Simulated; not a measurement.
**Run report: B, geometry relaxation (part 1 of 2)**

- system: B (Fd-3m, 2 atoms in the cell)
- method: DFT, PBE, PAW with the program's default frozen-core files, scalar-relativistic, no spin polarisation

The structure was built on a prototype by a generator; it need not be a known phase. Its volume is 1.05 times that of the source entry. It belongs to a series of runs on one base structure; here: diamond relaxed under pressure, PAW files.

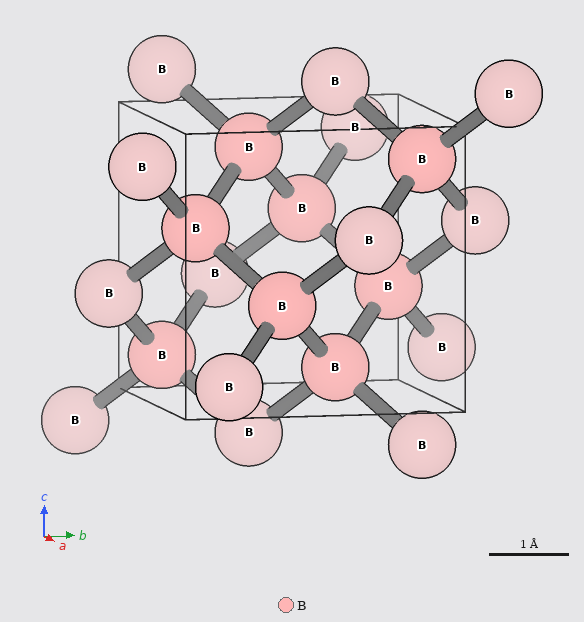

Fig. 1: The structure as given in the input (ball-and-stick view of the cell 4 times as large as that of the calculation, set on its symmetry axes, seen slightly off an axis; neighbours outside the cell are drawn fainter). Near neighbours in the crystal (not all of them lie inside the picture): B has 4 B at 1.59 Å.

**Results in brief**

```tsv
quantity	value
outcome	converged
space group (tolerance 0.01 Å)	Fd-3m (227)
electrons treated	6
free energy	−309.6413 eV
Fermi energy	8.467 eV
pressure	42.00 GPa
final volume	13.96 Å³
largest force (length of the vector) at the end	under 0.001 eV/Å
final cell	a = 2.703 Å, b = 2.703 Å, c = 2.703 Å, α = 60.00°, β = 60.00°, γ = 60.00°
hardware	1 thread of Intel Xeon (Sapphire Rapids), 64 GiB of memory available, shared host
wall time	7.1 s
peak memory	0.34 GiB
```

**Remarks**

The cell was relaxed to the target pressure of the input; what is minimised is then the enthalpy E + pV.

**Input file**
```yaml
crystal:
  lattice:
    - [0.0, 1.8368130707, 1.8368130707]
    - [1.8368130707, 0.0, 1.8368130707]
    - [1.8368130707, 1.8368130707, 0.0]
  atoms:
    - { symbol: B, position: [-0.125, -0.125, -0.125] }
    - { symbol: B, position: [0.125, 0.125, 0.125] }
kpoints:
  mp_grid: { grid: [17, 17, 17] }
scf:
  occupations: { method: fermi_dirac, width: 0.1 }
hamiltonian:
  xc: pbe
  pseudopotentials: { kind: paw }
output:
  forces: true
  stress: true
  eigenvalues: true
  write_density: true
  write_potential: true
  elf: true
  volumetric_format: npy
relax:
  f_tol: 0.005
  max_steps: 40
  cell: { p_target: 42.0, stress_tol: 0.03 }
```

Run as:
```bash
dft run input.yaml --threads 1 --pin off --max-ram 3584MiB --backend cpu --events-out ev --progress --plain --runs-dir out
```

**What the program printed**
```
Engine: dft, x86_64-unknown-linux-gnu
Pseudopotentials: kind: paw
Pseudopotential: B, paw, valence charge 3, recommended cutoff 420 eV (normal), B.paw
Functional definition: PBE
  parameter kappa = 0.804
  parameter beta = 0.06672455060314922
  exchange = pbe_x(kappa = kappa, mu = beta*pi^2/3)
  correlation = pbe_c(beta = beta)
Crystal: 2 atoms, lattice volume = 12.394 Å³
Basis set: ecut = 420 eV, 259 PW (Γ), exchange–correlation on 36×36×36 points (8 copies of the dense FFT grid, shifted against one another)
Bands: 7, of which v1, the nominal top of the filled ones, is band 3 counted from 1 (2 counted from 0)
Symmetry: 48 space group operations
Space group: Fd-3m (ITA 227), of the structure as read, at distance tolerance 2.3e-5 Å
k-points: 165 of 4913
Non-local potential: B, projectors of the file, l = 0: 2, l = 1: 2, l = 2: 1
PAW form: soft (Blöchl's): semilocal exchange-correlation on the pseudo side does not see the compensation charge
PAW one-centre angular grid: B, 110 points (default); XC on 64 Gauss nodes
Initial density: superposition of atomic densities (neutral atoms: chi_scale 0, normalization atom), corrected by the library's trained network
Initial wavefunctions: pseudopotential atomic-orbital guess
Functional: x = pbe(κ = 0.804, μ = 0.2195149727645171), c = pbe(β = 0.06672455060314922)
SCF iter   1: F=—  HF=-309.029183 eV  |F-HF|=—  |Δ(HF+E_count)|=         —  Δρ=4.87e-3  dr2=2.05e-3  ethr=1.77e-3  ⟨swp⟩=4.5  Hψ=7810  notcnv=0
preconditioner: auto → none  [metal: Δε(μ)=0.067 eV  Ē_g=16.380 eV  σ=0.100 eV  W_gap=0.17  n_scr=0 (ndim 8)  ℏωp=25.8 eV  f_vac=0.000  D(μ)=0.68/eV (n_scr^D=8)]
SCF iter   2: F=—  HF=-309.028540 eV  |F-HF|=—  |Δ(HF+E_count)|=   6.43e-4  Δρ=2.00e-3  dr2=3.10e-4  ethr=3.41e-5  ⟨swp⟩=1.0  Hψ=2475  notcnv=0
SCF iter   3: F=—  HF=-309.028450 eV  |F-HF|=—  |Δ(HF+E_count)|=   9.00e-5  Δρ=1.45e-4  dr2=6.23e-7  ethr=5.17e-6  ⟨swp⟩=2.0  Hψ=1611  notcnv=0
SCF iter   4: F=—  HF=-309.028454 eV  |F-HF|=—  |Δ(HF+E_count)|=   3.79e-6  Δρ=7.57e-6  dr2=2.94e-9  ethr=1.04e-8  ⟨swp⟩=2.0  Hψ=1638  notcnv=0
iter 5 did not close the SCF: its close was put off for the readings that it lacked (scf_convergence_deferred on its scf_iter line)
SCF iter   5: F=-309.028454 eV  HF=-309.028454 eV  |F-HF|=6.42e-11  |Δ(HF+E_count)|=  1.70e-10  Δρ=9.79e-7  dr2=4.63e-11  ethr=4.90e-11  ⟨swp⟩=1.1  Hψ=1158  notcnv=0
SCF iter   6: F=-309.028454 eV  HF=-309.028454 eV  |F-HF|=1.14e-13  |Δ(HF+E_count)|=  6.68e-11  Δρ=2.82e-8  dr2=4.20e-14  ethr=1.00e-12  ⟨swp⟩=3.4  Hψ=4566  notcnv=0
SCF 1 converged in 6 iterations: F = -309.028454 eV  dr2 = 4.20e-14
  greatest PAW one-centre occupation: 0.639 electrons in one spin orbital (limit 2), on the B atom at site 1 (counted from 0), in its partial waves of l = 0
relax step   1: F+E_penalty+E_count = -309.02845396 eV  Δ(F+E_penalty+E_count) = +0.000e0 eV  max|allowed force component| = 1.128e-17 eV/Å  Δτ_max = 0.0000 Å  P = +86.681 GPa  Ω = 12.394 Å³  (6 SCF iters, accepted)
Crystal: 2 atoms, lattice volume = 13.348 Å³
Initial density: handed on by an earlier stage of this run
Initial wavefunctions: those handed on with the density
iter 1 solved again at ethr=2.21e-4 eV; its pass at ethr=3.10e-3 eV (dr2=1.33e-2 eV) is discarded
SCF iter   1: F=—  HF=-309.452678 eV  |F-HF|=—  |Δ(HF+E_count)|=         —  Δρ=1.01e-2  dr2=1.32e-2  ethr=2.21e-4  ⟨swp⟩=1.0  Hψ=10266  notcnv=0
preconditioner: auto → none  [metal: Δε(μ)=0.052 eV  Ē_g=15.633 eV  σ=0.100 eV  W_gap=0.13  n_scr=0 (ndim 8)  ℏωp=24.9 eV  f_vac=0.000  D(μ)=0.71/eV (n_scr^D=8)]
SCF iter   2: F=—  HF=-309.449511 eV  |F-HF|=—  |Δ(HF+E_count)|=   3.17e-3  Δρ=4.17e-3  dr2=2.15e-3  ethr=2.20e-4  ⟨swp⟩=1.0  Hψ=1155  notcnv=0
SCF iter   3: F=—  HF=-309.449040 eV  |F-HF|=—  |Δ(HF+E_count)|=   4.71e-4  Δρ=3.50e-4  dr2=6.26e-6  ethr=3.59e-5  ⟨swp⟩=2.0  Hψ=1631  notcnv=0
SCF iter   4: F=—  HF=-309.449049 eV  |F-HF|=—  |Δ(HF+E_count)|=   9.35e-6  Δρ=1.91e-5  dr2=3.38e-8  ethr=3.33e-9  ⟨swp⟩=10.0  Hψ=8341  notcnv=0
SCF iter   5: F=-309.449049 eV  HF=-309.449049 eV  |F-HF|=2.96e-10  |Δ(HF+E_count)|=   5.56e-9  Δρ=1.45e-6  dr2=8.09e-11  ethr=5.64e-10  ⟨swp⟩=4.5  Hψ=4884  notcnv=0
SCF 2 converged in 5 iterations: F = -309.449049 eV  dr2 = 8.09e-11
  greatest PAW one-centre occupation: 0.621 electrons in one spin orbital (limit 2), on the B atom at site 1 (counted from 0), in its partial waves of l = 0
relax step   2: F+E_penalty+E_count = -309.44904938 eV  Δ(F+E_penalty+E_count) = -4.206e-1 eV  max|allowed force component| = 3.007e-17 eV/Å  Δτ_max = 0.0000 Å  P = +56.812 GPa  Ω = 13.348 Å³  energy of the carried Pulay correction = -2.336e-3 eV  (5 SCF iters, dr2 threshold 2.00e-7 eV, accepted)
Crystal: 2 atoms, lattice volume = 13.877 Å³
Basis set: ecut = 420 eV, 283 PW (Γ), exchange–correlation on 36×36×36 points (8 copies of the dense FFT grid, shifted against one another)
iter 1 solved again at ethr=5.76e-5 eV; its pass at ethr=3.10e-3 eV (dr2=3.45e-3 eV) is discarded
SCF iter   1: F=—  HF=-309.613962 eV  |F-HF|=—  |Δ(HF+E_count)|=         —  Δρ=5.00e-3  dr2=3.45e-3  ethr=5.76e-5  ⟨swp⟩=1.0  Hψ=9726  notcnv=0
preconditioner: auto → none  [metal: Δε(μ)=0.037 eV  Ē_g=15.243 eV  σ=0.100 eV  W_gap=0.09  n_scr=0 (ndim 8)  ℏωp=24.4 eV  f_vac=0.000  D(μ)=0.74/eV (n_scr^D=8)]
SCF iter   2: F=—  HF=-309.613073 eV  |F-HF|=—  |Δ(HF+E_count)|=   8.89e-4  Δρ=2.03e-3  dr2=5.51e-4  ethr=5.75e-5  ⟨swp⟩=1.0  Hψ=1155  notcnv=0
SCF iter   3: F=—  HF=-309.612941 eV  |F-HF|=—  |Δ(HF+E_count)|=   1.32e-4  Δρ=1.72e-4  dr2=1.63e-6  ethr=9.18e-6  ⟨swp⟩=2.0  Hψ=1631  notcnv=0
SCF iter   4: F=—  HF=-309.612947 eV  |F-HF|=—  |Δ(HF+E_count)|=   5.64e-6  Δρ=1.04e-5  dr2=1.18e-8  ethr=3.33e-9  ⟨swp⟩=9.0  Hψ=7531  notcnv=0
SCF iter   5: F=-309.612947 eV  HF=-309.612947 eV  |F-HF|=7.03e-11  |Δ(HF+E_count)|=   3.04e-9  Δρ=7.42e-7  dr2=2.11e-11  ethr=1.96e-10  ⟨swp⟩=4.1  Hψ=4790  notcnv=0
SCF 3 converged in 5 iterations: F = -309.612947 eV  dr2 = 2.11e-11
  greatest PAW one-centre occupation: 0.612 electrons in one spin orbital (limit 2), on the B atom at site 1 (counted from 0), in its partial waves of l = 0
relax step   3: F+E_penalty+E_count = -309.61294702 eV  Δ(F+E_penalty+E_count) = -1.639e-1 eV  max|allowed force component| = 3.469e-17 eV/Å  Δτ_max = 0.0000 Å  P = +43.495 GPa  Ω = 13.877 Å³  energy of the carried Pulay correction = -3.559e-3 eV  (5 SCF iters, dr2 threshold 2.00e-7 eV, accepted)
Crystal: 2 atoms, lattice volume = 13.939 Å³
iter 1 solved again at ethr=7.31e-7 eV; its pass at ethr=3.10e-3 eV (dr2=4.38e-5 eV) is discarded
SCF iter   1: F=—  HF=-309.629376 eV  |F-HF|=—  |Δ(HF+E_count)|=         —  Δρ=5.60e-4  dr2=4.38e-5  ethr=7.31e-7  ⟨swp⟩=1.0  Hψ=9010  notcnv=0
preconditioner: auto → none  [metal: Δε(μ)=0.037 eV  Ē_g=15.198 eV  σ=0.100 eV  W_gap=0.09  n_scr=0 (ndim 8)  ℏωp=24.4 eV  f_vac=0.000  D(μ)=0.74/eV (n_scr^D=8)]
SCF iter   2: F=—  HF=-309.629369 eV  |F-HF|=—  |Δ(HF+E_count)|=   7.59e-6  Δρ=2.26e-4  dr2=6.87e-6  ethr=7.30e-7  ⟨swp⟩=1.0  Hψ=1155  notcnv=0
SCF iter   3: F=-309.629367 eV  HF=-309.629367 eV  |F-HF|=1.62e-8  |Δ(HF+E_count)|=   1.75e-6  Δρ=1.92e-5  dr2=2.09e-8  ethr=3.33e-9  ⟨swp⟩=5.6  Hψ=5472  notcnv=0
SCF 4 converged in 3 iterations: F = -309.629367 eV  dr2 = 2.09e-8
  greatest PAW one-centre occupation: 0.611 electrons in one spin orbital (limit 2), on the B atom at site 1 (counted from 0), in its partial waves of l = 0
relax step   4: F+E_penalty+E_count = -309.62936697 eV  Δ(F+E_penalty+E_count) = -1.642e-2 eV  max|allowed force component| = 4.857e-17 eV/Å  Δτ_max = 0.0000 Å  P = +42.061 GPa  Ω = 13.939 Å³  energy of the carried Pulay correction = -3.699e-3 eV  (3 SCF iters, dr2 threshold 2.00e-7 eV, accepted)
Crystal: 2 atoms, lattice volume = 13.942 Å³
iter 1 solved again at ethr=2.26e-9 eV; its pass at ethr=3.10e-3 eV (dr2=1.36e-7 eV) is discarded
SCF iter   1: F=—  HF=-309.630050 eV  |F-HF|=—  |Δ(HF+E_count)|=         —  Δρ=3.50e-5  dr2=1.35e-7  ethr=2.26e-9  ⟨swp⟩=1.0  Hψ=9006  notcnv=0
preconditioner: auto → none  [metal: Δε(μ)=0.037 eV  Ē_g=15.196 eV  σ=0.100 eV  W_gap=0.09  n_scr=0 (ndim 8)  ℏωp=24.4 eV  f_vac=0.000  D(μ)=0.74/eV (n_scr^D=8)]
SCF iter   2: F=—  HF=-309.630054 eV  |F-HF|=—  |Δ(HF+E_count)|=   4.32e-6  Δρ=1.67e-5  dr2=2.72e-8  ethr=2.26e-9  ⟨swp⟩=1.0  Hψ=1155  notcnv=0
SCF iter   3: F=-309.630054 eV  HF=-309.630054 eV  |F-HF|=1.15e-10  |Δ(HF+E_count)|=   6.55e-9  Δρ=1.48e-6  dr2=1.12e-10  ethr=1.54e-10  ⟨swp⟩=6.2  Hψ=4193  notcnv=0
SCF 5 converged in 3 iterations: F = -309.630054 eV  dr2 = 1.12e-10
relax step   5: F+E_penalty+E_count = -309.63005425 eV  Δ(F+E_penalty+E_count) = -6.873e-4 eV  max|allowed force component| = 7.401e-17 eV/Å  Δτ_max = 0.0000 Å  P = +42.001 GPa  Ω = 13.942 Å³  energy of the carried Pulay correction = -3.705e-3 eV  (3 SCF iters, dr2 threshold 9.24e-9 eV, accepted)
Basis set: ecut = 420 eV, 283 PW (Γ), exchange–correlation on 40×40×40 points (8 copies of the dense FFT grid, shifted against one another)
Initial wavefunctions: pseudopotential atomic-orbital guess (no wavefunctions were taken with the density)
iter 1 solved again at ethr=5.82e-8 eV; its pass at ethr=3.10e-3 eV (dr2=3.49e-6 eV) is discarded
SCF iter   1: F=—  HF=-309.635850 eV  |F-HF|=—  |Δ(HF+E_count)|=         —  Δρ=4.45e-4  dr2=3.05e-6  ethr=5.82e-8  ⟨swp⟩=2.8  Hψ=11213  notcnv=0
SCF iter   2: F=—  HF=-309.635862 eV  |F-HF|=—  |Δ(HF+E_count)|=   1.22e-5  Δρ=2.28e-4  dr2=7.83e-7  ethr=5.08e-8  ⟨swp⟩=2.0  Hψ=1628  notcnv=0
SCF iter   3: F=—  HF=-309.635867 eV  |F-HF|=—  |Δ(HF+E_count)|=   4.62e-6  Δρ=5.40e-6  dr2=7.79e-10  ethr=1.31e-8  ⟨swp⟩=2.0  Hψ=1633  notcnv=0
SCF iter   4: F=—  HF=-309.635867 eV  |F-HF|=—  |Δ(HF+E_count)|=   2.68e-9  Δρ=5.24e-7  dr2=8.78e-12  ethr=1.30e-11  ⟨swp⟩=2.0  Hψ=1642  notcnv=0
SCF iter   5: F=-309.635867 eV  HF=-309.635867 eV  |F-HF|=1.71e-13  |Δ(HF+E_count)|=  2.40e-11  Δρ=1.65e-8  dr2=1.20e-14  ethr=1.00e-12  ⟨swp⟩=4.7  Hψ=3343  notcnv=0
SCF 6 converged in 5 iterations: F = -309.635867 eV  dr2 = 1.20e-14
  greatest PAW one-centre occupation: 0.610 electrons in one spin orbital (limit 2), on the B atom at site 1 (counted from 0), in its partial waves of l = 0
relax step   6: F+E_penalty+E_count = -309.63586657 eV  Δ(F+E_penalty+E_count) = -5.812e-3 eV  max|allowed force component| = 9.483e-17 eV/Å  Δτ_max = 0.0000 Å  P = +42.464 GPa  Ω = 13.942 Å³  stress off target by 4.64e-1 GPa  SCF on the basis re-selected at this cell (its energy is not comparable with the rows above)  (5 SCF iters)
basis re-selected at this cell: Δ(F+E_penalty+E_count) = -5.812e-3 eV, ΔP = +0.463 GPa vs the last step (what re-selecting the basis moved, of the pressure what is left beyond the Pulay correction that the steps carried, after the strain that the cell walked since its last selection, with what the two solves' SCF thresholds leave and, on support functions, any second-order correction that the steps lacked; it is no measure of the basis error at this ecutwfc). The dense FFT grid was sized anew with the basis: this SCF ran on 20×20×20 points, the steps before it on 18×18×18, so part of this shift can come from that change (see relax.cell in the input reference). This SCF's stress stands 4.64e-1 GPa from its target on what of the cell is left free (relax.cell.stress_tol is 3.00e-2 GPa) and its largest allowed force component is 9.48e-17 eV/Å (relax.f_tol is 5.00e-3 eV/Å): not within both, so this SCF does not close the relaxation
Crystal: 2 atoms, lattice volume = 13.963 Å³
iter 1 solved again at ethr=7.87e-8 eV; its pass at ethr=3.10e-3 eV (dr2=4.72e-6 eV) is discarded
SCF iter   1: F=—  HF=-309.641220 eV  |F-HF|=—  |Δ(HF+E_count)|=         —  Δρ=1.84e-4  dr2=4.71e-6  ethr=7.87e-8  ⟨swp⟩=1.0  Hψ=9039  notcnv=0
preconditioner: auto → none  [metal: Δε(μ)=0.037 eV  Ē_g=15.182 eV  σ=0.100 eV  W_gap=0.09  n_scr=0 (ndim 8)  ℏωp=24.3 eV  f_vac=0.000  D(μ)=0.74/eV (n_scr^D=8)]
SCF iter   2: F=—  HF=-309.641217 eV  |F-HF|=—  |Δ(HF+E_count)|=   3.19e-6  Δρ=7.41e-5  dr2=7.40e-7  ethr=7.86e-8  ⟨swp⟩=1.0  Hψ=1155  notcnv=0
SCF iter   3: F=-309.641217 eV  HF=-309.641217 eV  |F-HF|=1.72e-9  |Δ(HF+E_count)|=   1.88e-7  Δρ=6.30e-6  dr2=2.25e-9  ethr=3.33e-9  ⟨swp⟩=8.5  Hψ=7577  notcnv=0
SCF 7 converged in 3 iterations: F = -309.641217 eV  dr2 = 2.25e-9
relax step   7: F+E_penalty+E_count = -309.64121706 eV  Δ(F+E_penalty+E_count) = -5.350e-3 eV  max|allowed force component| = 2.139e-17 eV/Å  Δτ_max = 0.0000 Å  P = +42.002 GPa  Ω = 13.963 Å³  energy of the carried Pulay correction = -4.519e-5 eV  (3 SCF iters, dr2 threshold 2.00e-7 eV, accepted)
iter 1 solved again at ethr=3.06e-9 eV; its pass at ethr=3.10e-3 eV (dr2=1.83e-7 eV) is discarded
SCF iter   1: F=—  HF=-309.641269 eV  |F-HF|=—  |Δ(HF+E_count)|=         —  Δρ=8.85e-6  dr2=2.96e-9  ethr=3.06e-9  ⟨swp⟩=3.0  Hψ=11549  notcnv=0
preconditioner: auto → none  [metal: Δε(μ)=0.037 eV  Ē_g=15.181 eV  σ=0.100 eV  W_gap=0.09  n_scr=0 (ndim 8)  ℏωp=24.3 eV  f_vac=0.000  D(μ)=0.74/eV (n_scr^D=8)]
SCF iter   2: F=—  HF=-309.641267 eV  |F-HF|=—  |Δ(HF+E_count)|=   1.90e-6  Δρ=4.55e-6  dr2=8.15e-10  ethr=4.94e-11  ⟨swp⟩=1.1  Hψ=1167  notcnv=0
SCF iter   3: F=-309.641267 eV  HF=-309.641267 eV  |F-HF|=2.84e-13  |Δ(HF+E_count)|=   1.25e-9  Δρ=1.13e-7  dr2=4.80e-13  ethr=1.00e-12  ⟨swp⟩=4.0  Hψ=4559  notcnv=0
SCF 8 converged in 3 iterations: F = -309.641267 eV  dr2 = 4.80e-13
relax step   8: F+E_penalty+E_count = -309.64126675 eV  Δ(F+E_penalty+E_count) = -4.969e-5 eV  max|allowed force component| = 4.163e-17 eV/Å  Δτ_max = 0.0000 Å  P = +42.005 GPa  Ω = 13.963 Å³  stress off target by 4.54e-3 GPa  SCF on the basis re-selected at this cell (its energy is not comparable with the rows above)  (3 SCF iters)
```
